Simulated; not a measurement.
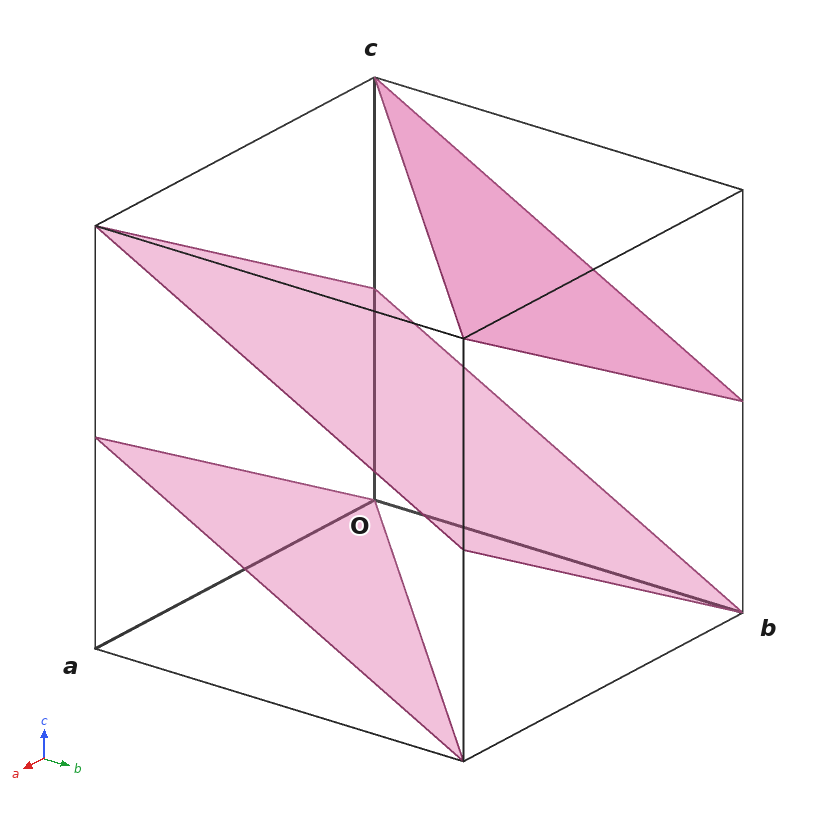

Crystal: InP, the input geometry of an electronic-structure calculation (not necessarily at equilibrium); the starting structure was generated, so it need not be a known form of this composition. Every member of one family of equally spaced planes, hx + ky + lz = a whole number, that cuts the unit cell is shaded (one member passes through the origin O). Geometry calculated from the standardised cell; symmetry tolerance 0.002 Å.

a = 5.908 Å, b = 5.908 Å, c = 5.908 Å, α = 90.00°, β = 90.00°, γ = 90.00°.

### What are the Miller indices?

(1 −1 −2); the opposite sign names the same planes. The member next to the origin meets the axes a at 1, b at −1, c at −1/2.

### What is the spacing?

d = 2.412 Å.

Cost: a run of the PBEsol single point behind this (2 atoms in its input) took 0.82 s of wall time on 4 threads of Arm Neoverse N1, with a peak memory of 0.31 GiB. The host was shared with other jobs. The program was a development build.
